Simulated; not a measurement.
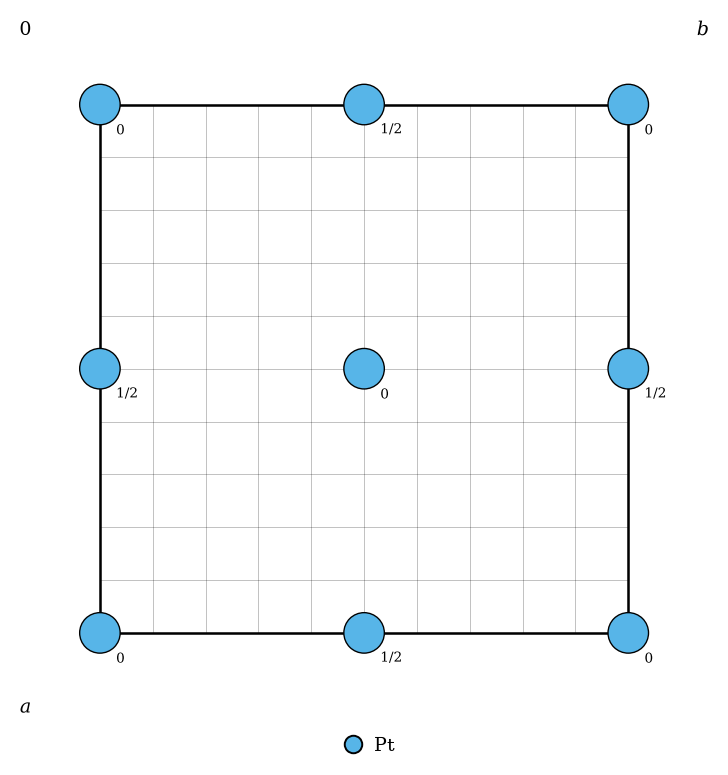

Plan of a unit cell projected along c (a down the page, b across); the numbers are heights as fractions of c, and atoms on the cell's edges are repeated. The grid marks tenths of a and b. Source: the end point of a relaxation with DFT r2SCAN, scalar-relativistic, plane waves, PAW; the starting structure was generated, so it need not be a known form of this composition. The drawing is computed from the coordinates (standard cell, symmetry found to 0.002 Å).

a = 3.940 Å, b = 3.940 Å, c = 3.940 Å, α = 90.00°, β = 90.00°, γ = 90.00°.

**What does the cell contain?**

4 Pt: Pt, Z = 4.

**Which space group?**

Fm-3m, No. 225, face-centred cubic.

**Give the fractional coordinates of all atoms, to two places.**

| atom | x | y | z |
| --- | --- | --- | --- |
| Pt | 0.00 | 0.00 | 0.00 |
| Pt | 0.00 | 0.50 | 0.50 |
| Pt | 0.50 | 0.00 | 0.50 |
| Pt | 0.50 | 0.50 | 0.00 |

Run time: the r2SCAN cell relaxation behind this needed 85 s of wall time on one thread (processor not recorded). The program was a development build.
